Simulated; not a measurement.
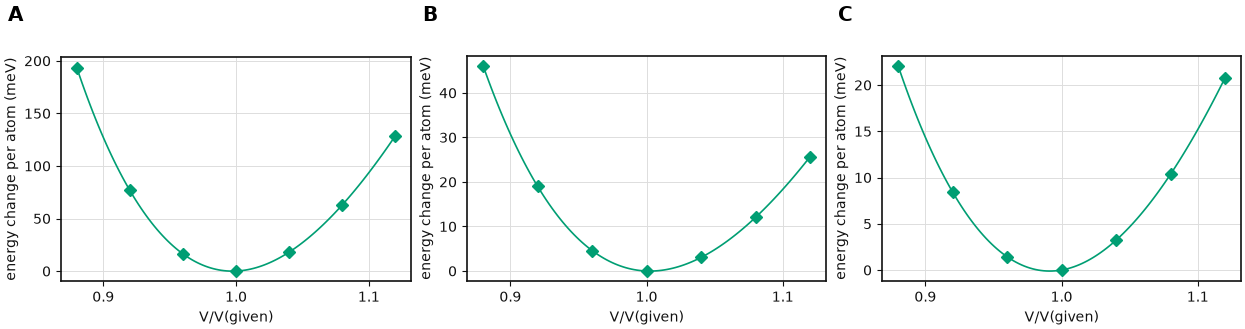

Each panel shows the energy change per atom against V/V(given) for one of these solids: Ca, Pm-3m (No. 221), 43.8 Å³/atom; Rh, P6/mmm (No. 191), 14.5 Å³/atom; Tl, Pm-3m (No. 221), 34.3 Å³/atom.

How it was computed, with an electronic-structure code: plane-wave DFT, scalar-relativistic PAW made under PBE with cores redone for the functional, no dispersion; the given relaxed cell is scaled uniformly, energy at zero smearing counts from the unscaled cell, pressure at the given Fermi-Dirac smearing is positive in compression. Level: PBE, no spin polarisation.

Question: Which panel belongs to which solid?

Answer: A is Rh (energy change per atom from 0 meV to 194 meV, V0 14.43 Å³/atom, B0 240 GPa); B is Tl (energy change per atom from 0.00 meV to 46.08 meV, V0 34.36 Å³/atom, B0 21.9 GPa); C is Ca (energy change per atom from 0.00 meV to 22.08 meV, V0 43.42 Å³/atom, B0 10.9 GPa).

Timing: 21 timed runs behind this (PBE equation of state) took 2.6 to 16 s of wall time each (median 5 s), on one thread (processor not recorded). The program was a development build.
